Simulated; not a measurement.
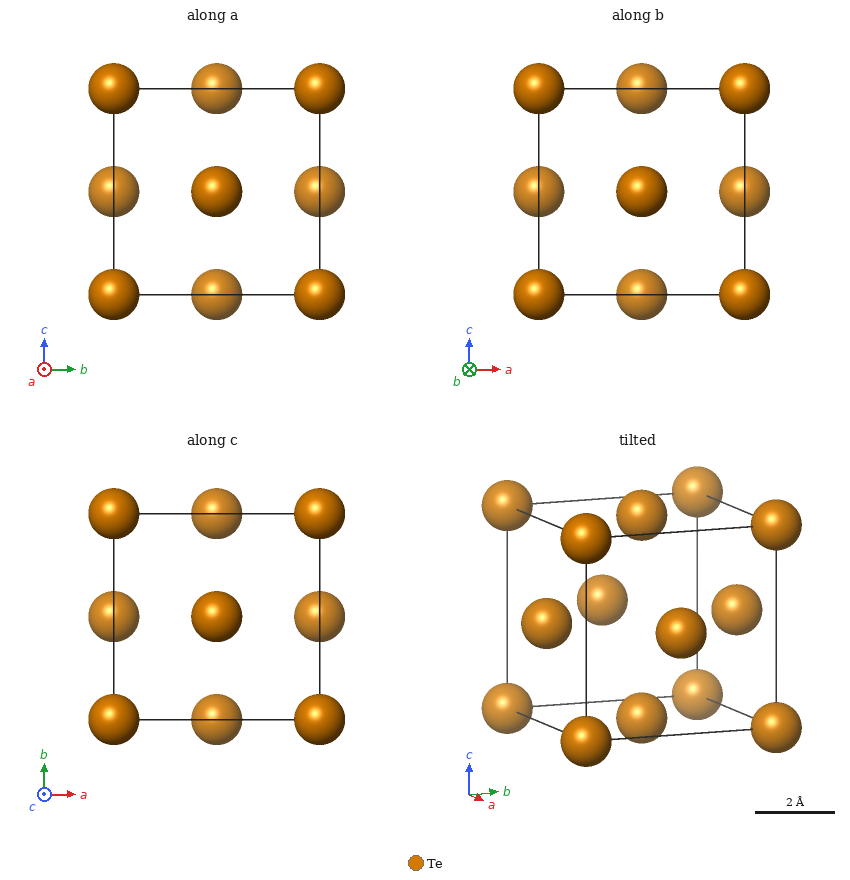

The figure gives a spheres-only picture of the atoms, viewed along the a axis, along the b axis, along the c axis and slightly off an axis. The edges of the conventional unit cell are marked.

Lattice parameters: a = 5.235 Å, b = 5.235 Å, c = 5.235 Å, α = 90.00°, β = 90.00°, γ = 90.00°. Put a along x and b in the xy plane.

### Convert the drawing into a POSCAR file.

```
Te
1.0
     5.235    0.000    0.000
     0.000    5.235    0.000
     0.000    0.000    5.235
Te
4
Direct
  0.0000 0.0000 0.0000
  0.0000 0.5000 0.5000
  0.5000 0.0000 0.5000
  0.5000 0.5000 0.0000
```

The structure was taken from a structure type filled with this element by a generator (whether the element takes this form wasn't checked). Earlier steps of the study may have refined or changed the cell and positions. An electronic-structure calculation with the program was run on it.

Time and hardware: the BLYP equation of state behind this took 0.62 s of wall time on 2 threads of AMD EPYC 9R45 (Zen 5). The host was shared with other jobs. The program was a development build.
